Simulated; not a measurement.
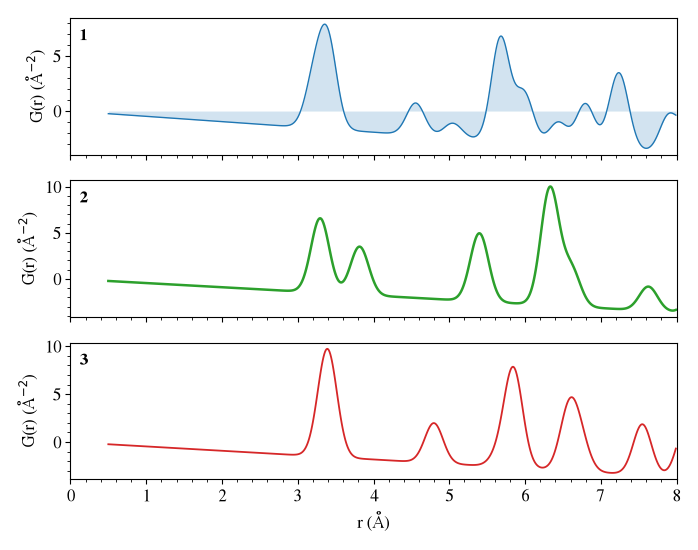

Simulated neutron pair distribution function, G(r) = R(r)/r − 4πρ₀r, summed over the atomic distances of the structure with each pair weighted by the product of the tabulated coherent neutron scattering lengths (natural isotope mix where the element has one); every distance is a Gaussian of σ = 0.12 Å. There is no Q-range truncation.

Candidate polymorphs:

A. 
```
In
1.0
     3.81586    0.00000    0.00000
     0.00000    3.81586    0.00000
     0.00000    0.00000    3.81586
In
2
Direct
  0.00000 0.00000 0.00000
  0.50000 0.50000 0.50000
```

B. 
```
In
1.0
     3.22163    0.00000    0.00000
     0.00000    3.22163    0.00000
     0.00000    0.00000    5.04541
In
2
Cartesian
  0.0000 0.0000 0.0000
  1.6108 1.6108 2.5227
```

C. 
Space group P6_3/mmc (No. 194). a = 3.364 Å, b = 3.364 Å, c = 5.657 Å, α = 90.00°, β = 90.00°, γ = 120.00°
```json
{"atom": "In", "site": "2d", "symmetry": "-6m2", "x": "0.3333", "y": "0.6667", "z": "0.7500"}
```

Origins: A, the input geometry of an electronic-structure calculation (not necessarily at equilibrium); the starting structure was generated, so it need not be a known form of this composition; B, the input geometry of an electronic-structure calculation (not necessarily at equilibrium); C, the input geometry of an electronic-structure calculation (not necessarily at equilibrium); the starting structure was generated, so it need not be a known form of this composition.

**Which PDF belongs to which candidate?**

curve 1 is B (In, first clear peaks at 3.36 Å (In–In) and 4.56 Å (In–In)); curve 2 is A (In, first clear peaks at 3.30 Å (In–In) and 3.82 Å (In–In)); curve 3 is C (In, first clear peaks at 3.39 Å (In–In) and 4.80 Å (In–In)).

Timing: 3 timed runs behind this took 23 to 46 s of wall time each, on 2 to 4 threads (processor not recorded). The program was a development build.
